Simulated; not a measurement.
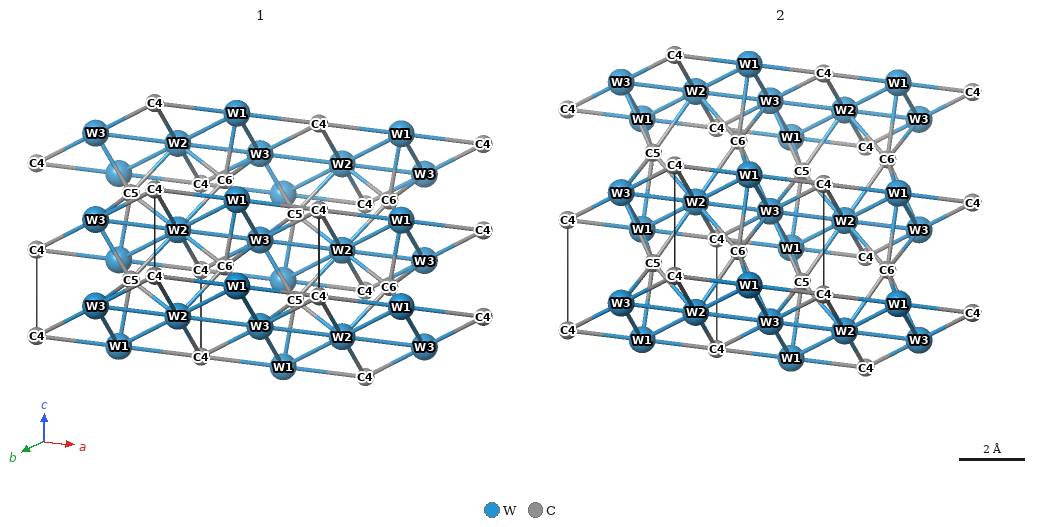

Two geometries of a crystal of WC (a generated structure, set up in P6/mmm) (coarse preliminary run), drawn at one scale. One is the start of a relaxation, the other its converged end. The picture is a ball-and-stick view of the cell of the calculation, repeated 2 × 1 × 2 with one cell outlined, seen from a free direction.

The calculation used DFT PBE, scalar-relativistic, plane waves, PAW. (plane-wave cutoff 420 eV; k-point mesh 6 × 6 × 4; occupations gaussian; smearing width 0.1 eV; no spin polarisation; cell and atoms relaxed; force threshold 0.04 eV/Å; at most 70 steps)

> Which of the two is the end point?

Structure 1 is the relaxed one. After 9 accepted moves (12 points after the start) the energy has fallen by 4.301 eV per cell of the calculation. All forces vanish by symmetry, so only the cell relaxes. The pressure goes from 8.35 to 0.00 GPa. The line search rejected the trial step at point 6 of the run, counted from 0. The SCF was repeated twice at an unchanged geometry on a basis and grid sized afresh for the cell, which shifted the energy by 32.7 meV per cell of the calculation at most. No atom moves by more than 0.005 Å relative to the cell. The drawn cell changes as follows: a = b 4.787 → 5.282 Å (+10.4 %), c 3.962 → 3.099 Å (−21.8 %); the volume changes by −4.8 %. Some distances before and after: W1–W1 3.962 → 3.099 Å, W1–C4 2.393 → 2.641 Å, W1–W2 2.393 → 2.641 Å, W1–C5 2.415 → 2.174 Å. Bond angles that change, for instance: W1–C5–W1 110.2° → 90.9°, W1–C5–W2 59.4° → 74.8°, W1–C5–W2 146.8° → 138.9°. The space group stays P6/mmm (No. 191).

Limits of the set-up: the k-point mesh may be coarse for a cell with partly filled bands.

Timing: the PBE cell relaxation behind this (6 atoms in its input) took 28 s of wall time on one thread of Intel Xeon Platinum 8488C (Sapphire Rapids), with a peak memory of 0.44 GiB. The command was `dft run input.yaml --threads 1 --pin off --max-ram 2560MiB --backend cpu --events-out ev --progress --plain --runs-dir out`. The host was shared with other jobs. The program was a development build.
